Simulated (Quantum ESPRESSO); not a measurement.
Geometry relaxation, with input and output: TiS (part 2 of 2)

Continued. System: TiS (2 atoms in the cell). Method: Kohn-Sham DFT of a periodic cell, PBE, SSSP 1.3 efficiency PBE, no spin polarisation (Quantum ESPRESSO 7.5); cutoff 748.31 eV, 9×9×8 k-mesh, fermi-dirac of 0.05 eV. The structure was built on a prototype by a generator; it need not be a known phase.

Geometry of the input (Å; fractional positions):
```
3.4643  0.0000  0.0000
-1.7322  3.1252  0.0000
0.0000  0.0000  3.5219
Ti 0.0000  0.0000  0.0000
S  0.6667  0.3333  0.5000
```

### Output, continued
```
     negative rho (up, down):  4.748E-04 0.000E+00

     total energy              =    -143.51768785 Ry
     estimated scf accuracy    <          7.7E-12 Ry

     iteration #  7     ecut=    55.00 Ry     beta= 0.50
     Davidson diagonalization with overlap
     ethr =  1.00E-13,  avg # of iterations =  1.1

     negative rho (up, down):  4.748E-04 0.000E+00

     End of self-consistent calculation

     Number of k-points >= 100: set verbosity='high' to print the bands.

     the Fermi energy is     9.9847 ev

!    total energy              =    -143.51768785 Ry
     estimated scf accuracy    <          4.6E-13 Ry
     smearing contrib. (-TS)   =      -0.00030391 Ry
     internal energy E=F+TS    =    -143.51738394 Ry

     The total energy is F=E-TS. E is the sum of the following terms:
     one-electron contribution =     -51.54665019 Ry
     hartree contribution      =      31.45361239 Ry
     xc contribution           =     -26.37828644 Ry
     ewald contribution        =     -97.04605969 Ry

     convergence has been achieved in   7 iterations

     negative rho (up, down):  4.748E-04 0.000E+00

     Forces acting on atoms (cartesian axes, Ry/au):

     atom    1 type  1   force =     0.00000000    0.00101632    0.00000000
     atom    2 type  2   force =     0.00000000   -0.00101632    0.00000000

     Total force =     0.001437     Total SCF correction =     0.000000

     Computing stress (Cartesian axis) and pressure

     negative rho (up, down):  4.748E-04 0.000E+00
          total   stress  (Ry/bohr**3)                   (kbar)     P=     -202.88
  -0.00111746   0.00000000   0.00000000         -164.38        0.00        0.00
   0.00000000  -0.00135113   0.00000000            0.00     -198.76        0.00
   0.00000000   0.00000000  -0.00166890            0.00        0.00     -245.50

     Energy error            =      3.8E-06 Ry
     Gradient error          =      1.0E-03 Ry/Bohr

     number of scf cycles    =   3
     number of bfgs steps    =   2

     energy             old  =    -143.5176840950 Ry
     energy             new  =    -143.5176878489 Ry

     CASE: energy            _new < energy            _old

     new trust radius        =       0.0024663616 bohr
     new conv_thr            =            4.0E-12 Ry

ATOMIC_POSITIONS (crystal)
Ti               0.0004745685        0.0009491369        0.0000000000
S                0.6661920982        0.3323841964        0.5000000000

     NEW-OLD atomic charge density approx. for the potential

     Check: negative core charge=   -0.000003

     negative rho (up, down):  4.742E-04 0.000E+00

     Self-consistent Calculation

     iteration #  1     ecut=    55.00 Ry     beta= 0.50
     Davidson diagonalization with overlap
     ethr =  1.00E-06,  avg # of iterations =  3.0

     Threshold (ethr) on eigenvalues was too large:
     Diagonalizing with lowered threshold

     Davidson diagonalization with overlap
     ethr =  3.64E-09,  avg # of iterations =  4.8

     negative rho (up, down):  4.742E-04 0.000E+00

     total energy              =    -143.51769183 Ry
     estimated scf accuracy    <       0.00000082 Ry

     iteration #  2     ecut=    55.00 Ry     beta= 0.50
     Davidson diagonalization with overlap
     ethr =  4.53E-09,  avg # of iterations =  2.0

     negative rho (up, down):  4.742E-04 0.000E+00

     total energy              =    -143.51769193 Ry
     estimated scf accuracy    <       0.00000007 Ry

     iteration #  3     ecut=    55.00 Ry     beta= 0.50
     Davidson diagonalization with overlap
     ethr =  4.02E-10,  avg # of iterations =  1.9

     negative rho (up, down):  4.742E-04 0.000E+00

     total energy              =    -143.51769193 Ry
     estimated scf accuracy    <       0.00000001 Ry

     iteration #  4     ecut=    55.00 Ry     beta= 0.50
     Davidson diagonalization with overlap
     ethr =  5.83E-11,  avg # of iterations =  2.0

     negative rho (up, down):  4.742E-04 0.000E+00

     total energy              =    -143.51769194 Ry
     estimated scf accuracy    <          7.2E-09 Ry

     iteration #  5     ecut=    55.00 Ry     beta= 0.50
     Davidson diagonalization with overlap
     ethr =  4.02E-11,  avg # of iterations =  1.4

     negative rho (up, down):  4.742E-04 0.000E+00

     total energy              =    -143.51769194 Ry
     estimated scf accuracy    <          1.3E-10 Ry

     iteration #  6     ecut=    55.00 Ry     beta= 0.50
     Davidson diagonalization with overlap
     ethr =  7.22E-13,  avg # of iterations =  3.0

     negative rho (up, down):  4.742E-04 0.000E+00

     total energy              =    -143.51769194 Ry
     estimated scf accuracy    <          1.1E-11 Ry

     iteration #  7     ecut=    55.00 Ry     beta= 0.50
     Davidson diagonalization with overlap
     ethr =  1.00E-13,  avg # of iterations =  2.2

     negative rho (up, down):  4.742E-04 0.000E+00

     End of self-consistent calculation

     Number of k-points >= 100: set verbosity='high' to print the bands.

     the Fermi energy is     9.9848 ev

!    total energy              =    -143.51769194 Ry
     estimated scf accuracy    <          4.5E-13 Ry
     smearing contrib. (-TS)   =      -0.00030328 Ry
     internal energy E=F+TS    =    -143.51738866 Ry

     The total energy is F=E-TS. E is the sum of the following terms:
     one-electron contribution =     -51.54959480 Ry
     hartree contribution      =      31.45508057 Ry
     xc contribution           =     -26.37836113 Ry
     ewald contribution        =     -97.04451330 Ry

     convergence has been achieved in   7 iterations

     negative rho (up, down):  4.742E-04 0.000E+00

     Forces acting on atoms (cartesian axes, Ry/au):

     atom    1 type  1   force =     0.00000000    0.00064112    0.00000000
     atom    2 type  2   force =     0.00000000   -0.00064112    0.00000000

     Total force =     0.000907     Total SCF correction =     0.000001

     Computing stress (Cartesian axis) and pressure

     negative rho (up, down):  4.742E-04 0.000E+00
          total   stress  (Ry/bohr**3)                   (kbar)     P=     -202.81
  -0.00111785   0.00000000   0.00000000         -164.44        0.00        0.00
   0.00000000  -0.00134994   0.00000000            0.00     -198.58        0.00
   0.00000000   0.00000000  -0.00166826            0.00        0.00     -245.41

     Energy error            =      4.1E-06 Ry
     Gradient error          =      6.4E-04 Ry/Bohr

     number of scf cycles    =   4
     number of bfgs steps    =   3

     energy             old  =    -143.5176878489 Ry
     energy             new  =    -143.5176919366 Ry

     CASE: energy            _new < energy            _old

     new trust radius        =       0.0036995424 bohr
     new conv_thr            =            4.0E-12 Ry

ATOMIC_POSITIONS (crystal)
Ti               0.0007877837        0.0015755673        0.0000000000
S                0.6658788830        0.3317577660        0.5000000000

     NEW-OLD atomic charge density approx. for the potential

     Check: negative core charge=   -0.000003

     negative rho (up, down):  4.727E-04 0.000E+00

     Self-consistent Calculation

     iteration #  1     ecut=    55.00 Ry     beta= 0.50
     Davidson diagonalization with overlap
     ethr =  1.00E-06,  avg # of iterations =  3.0

     Threshold (ethr) on eigenvalues was too large:
     Diagonalizing with lowered threshold

     Davidson diagonalization with overlap
     ethr =  7.64E-09,  avg # of iterations =  4.7

     negative rho (up, down):  4.727E-04 0.000E+00

     total energy              =    -143.51769437 Ry
     estimated scf accuracy    <       0.00000182 Ry

     iteration #  2     ecut=    55.00 Ry     beta= 0.50
     Davidson diagonalization with overlap
     ethr =  1.01E-08,  avg # of iterations =  2.0

     negative rho (up, down):  4.728E-04 0.000E+00

     total energy              =    -143.51769458 Ry
     estimated scf accuracy    <       0.00000016 Ry

     iteration #  3     ecut=    55.00 Ry     beta= 0.50
     Davidson diagonalization with overlap
     ethr =  9.10E-10,  avg # of iterations =  1.9

     negative rho (up, down):  4.727E-04 0.000E+00

     total energy              =    -143.51769459 Ry
     estimated scf accuracy    <       0.00000002 Ry

     iteration #  4     ecut=    55.00 Ry     beta= 0.50
     Davidson diagonalization with overlap
     ethr =  1.27E-10,  avg # of iterations =  2.0

     negative rho (up, down):  4.728E-04 0.000E+00

     total energy              =    -143.51769460 Ry
     estimated scf accuracy    <       0.00000001 Ry

     iteration #  5     ecut=    55.00 Ry     beta= 0.50
     Davidson diagonalization with overlap
     ethr =  7.96E-11,  avg # of iterations =  1.5

     negative rho (up, down):  4.728E-04 0.000E+00

     total energy              =    -143.51769460 Ry
     estimated scf accuracy    <          3.2E-10 Ry

     iteration #  6     ecut=    55.00 Ry     beta= 0.50
     Davidson diagonalization with overlap
     ethr =  1.79E-12,  avg # of iterations =  2.7

     negative rho (up, down):  4.728E-04 0.000E+00

     total energy              =    -143.51769460 Ry
     estimated scf accuracy    <          2.1E-11 Ry

     iteration #  7     ecut=    55.00 Ry     beta= 0.50
     Davidson diagonalization with overlap
     ethr =  1.18E-13,  avg # of iterations =  3.0

     negative rho (up, down):  4.728E-04 0.000E+00

     End of self-consistent calculation

     Number of k-points >= 100: set verbosity='high' to print the bands.

     the Fermi energy is     9.9849 ev

!    total energy              =    -143.51769460 Ry
     estimated scf accuracy    <          8.9E-13 Ry
     smearing contrib. (-TS)   =      -0.00030234 Ry
     internal energy E=F+TS    =    -143.51739225 Ry

     The total energy is F=E-TS. E is the sum of the following terms:
     one-electron contribution =     -51.55415509 Ry
     hartree contribution      =      31.45736007 Ry
     xc contribution           =     -26.37847946 Ry
     ewald contribution        =     -97.04211777 Ry

     convergence has been achieved in   7 iterations

     negative rho (up, down):  4.728E-04 0.000E+00

     Forces acting on atoms (cartesian axes, Ry/au):

     atom    1 type  1   force =     0.00000000    0.00007842    0.00000000
     atom    2 type  2   force =     0.00000000   -0.00007842    0.00000000

     Total force =     0.000111     Total SCF correction =     0.000001

     Computing stress (Cartesian axis) and pressure

     negative rho (up, down):  4.728E-04 0.000E+00
          total   stress  (Ry/bohr**3)                   (kbar)     P=     -202.70
  -0.00111842   0.00000000   0.00000000         -164.52        0.00        0.00
   0.00000000  -0.00134811   0.00000000            0.00     -198.31        0.00
   0.00000000   0.00000000  -0.00166722            0.00        0.00     -245.26

     Energy error            =      2.7E-06 Ry
     Gradient error          =      7.8E-05 Ry/Bohr

     bfgs converged in   5 scf cycles and   4 bfgs steps
     (criteria: energy <  1.0E-05 Ry, force <  4.0E-04 Ry/Bohr)

     End of BFGS Geometry Optimization

     Final energy             =    -143.5176945978 Ry

     File ./tmp/pwscf.bfgs deleted, as requested
Begin final coordinates

ATOMIC_POSITIONS (crystal)
Ti               0.0007877837        0.0015755673        0.0000000000
S                0.6658788830        0.3317577660        0.5000000000
End final coordinates

=------------------------------------------------------------------------------=
   JOB DONE.
=------------------------------------------------------------------------------=
```

### Trajectory as extended XYZ (Å, eV, eV/Å), 5 frames, from step=0 to step=4
```
2
Lattice="3.4643 0.0000 0.0000 -1.7322 3.1252 0.0000 0.0000 0.0000 3.5219" Properties=species:S:1:pos:R:3:forces:R:3 step=0 energy=-1952.65751
Ti    0.0000    0.0000    0.0000    0.0000   0.0384   0.0000
S     1.7322    1.0417    1.7609    0.0000  -0.0384   0.0000
2
Lattice="3.4643 0.0000 0.0000 -1.7322 3.1252 0.0000 0.0000 0.0000 3.5219" Properties=species:S:1:pos:R:3:forces:R:3 step=1 energy=-1952.65757
Ti    0.0000    0.0008    0.0000    0.0000   0.0325   0.0000
S     1.7322    1.0409    1.7609    0.0000  -0.0325   0.0000
2
Lattice="3.4643 0.0000 0.0000 -1.7322 3.1252 0.0000 0.0000 0.0000 3.5219" Properties=species:S:1:pos:R:3:forces:R:3 step=2 energy=-1952.65762
Ti    0.0000    0.0017    0.0000    0.0000   0.0261   0.0000
S     1.7322    1.0401    1.7609    0.0000  -0.0261   0.0000
2
Lattice="3.4643 0.0000 0.0000 -1.7322 3.1252 0.0000 0.0000 0.0000 3.5219" Properties=species:S:1:pos:R:3:forces:R:3 step=3 energy=-1952.65767
Ti    0.0000    0.0030    0.0000    0.0000   0.0165   0.0000
S     1.7322    1.0388    1.7609    0.0000  -0.0165   0.0000
2
Lattice="3.4643 0.0000 0.0000 -1.7322 3.1252 0.0000 0.0000 0.0000 3.5219" Properties=species:S:1:pos:R:3:forces:R:3 step=4 energy=-1952.65771
Ti    0.0000    0.0049    0.0000    0.0000   0.0020   0.0000
S     1.7322    1.0368    1.7609    0.0000  -0.0020   0.0000
```

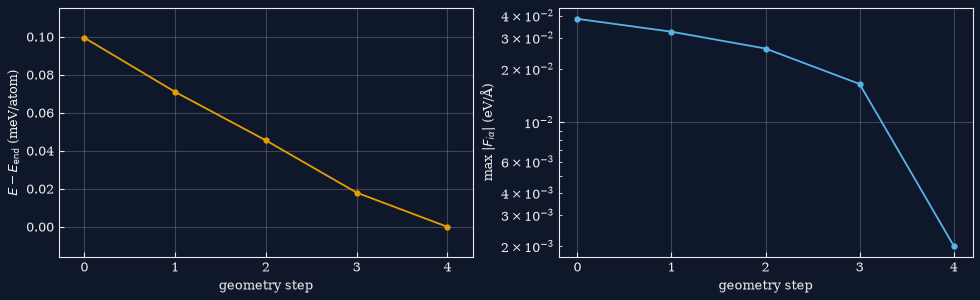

**Figure 1.** Progress of the relaxation, step by step (steps are counted from 0). The energy falls by 0.1 meV per atom in 4 geometry steps. The largest force component goes from 0.038 to 0.002 eV/Å. The largest moves, 0.005 Å, are those of Ti1 and S2. Largest moves by element: S 0.005 Å, Ti 0.005 Å. The cell stays as it was. Distances before and after: Ti1–S2 2.728 → 2.735 Å. The space group stays Amm2 (No. 38). (Atoms are counted from 1 in the order of the input.)

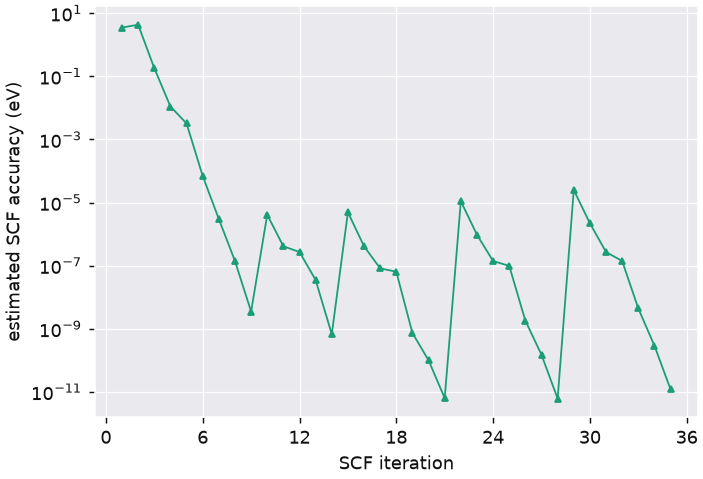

**Figure 2.** Convergence of the self-consistent field: estimated SCF accuracy against the iteration. The field takes 35 iterations in all.

### Results in brief

- outcome: converged
- space group (tolerance 0.01 Å): Amm2 (38)
- electrons treated: 18
- free energy: −1952.6577 eV
- Fermi energy: 9.985 eV
- gap on the k-point mesh: none (metallic)
- pressure: −20.27 GPa
- final volume: 38.13 Å³
- largest force (length of the vector) at the end: 0.002 eV/Å
- final cell: a = 3.464 Å, b = 3.573 Å, c = 3.522 Å, α = 90.00°, β = 90.00°, γ = 119.00°
- wall time: 86 s (CPU time 2.8 min)
- peak memory: 0.3 GiB

Notes on the run: negative rho. The cell is under a tension of 20 GPa at this level, so it is not at its equilibrium volume.

Hardware: 2 MPI ranks of Intel Xeon Platinum 8223CL (Skylake/Cascade Lake). The host was shared with other jobs.
